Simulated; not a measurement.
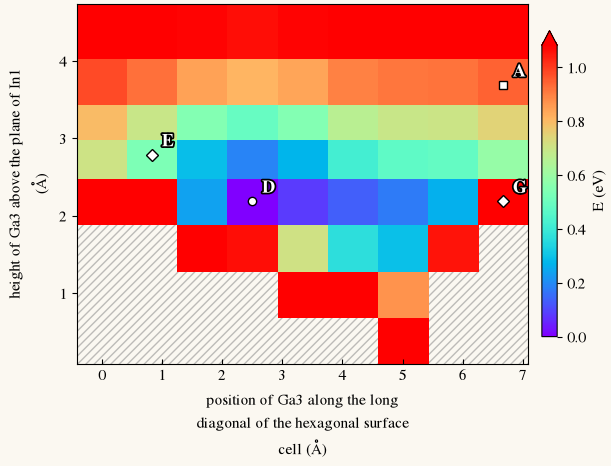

Ga on a two-dimensional sheet of InAs of the honeycomb type (2 atoms of substrate and one adsorbate in a 1 × 1 cell). 
- Ga is moved along a line over the surface and along the normal, above a rigid substrate.
- The first coordinate is: position of Ga3 along the long diagonal of the hexagonal surface cell, from above In1; the second: height of Ga3 above the plane of In1.
- The scan uses a 9 × 8 grid. At 17 points there is no value (left out of the scan, as a rule where atoms come close).
- Points are written as (first, second).
- Energies: eV, counted from the lowest grid point.
- Level of theory: DFT PBE+D3(BJ), scalar-relativistic, plane waves, PAW. Settings: cutoff 420 eV, k-mesh 6×6×1, gaussian smearing 0.05 eV, spin-polarised.

The picture shows one coloured cell a grid point, one colour for all values above the top of the scale, hatched blanks where no value was computed, lettered points.

Question: Rank the lettered points by energy, lowest first.

Answer: D (0.00 eV), E (0.54 eV), A (0.95 eV), G (1.09 eV).

PAW datasets: the set soft_1.

Cost: the run behind this (3 atoms in its input) took 27 min on one thread of Arm Neoverse V2. Launch command: `dft run input.yaml --threads 1 --pin off --max-ram 3072MiB --backend cpu --events-out ev --progress --plain --runs-dir out`. The host was shared with other jobs. The program was a development build.
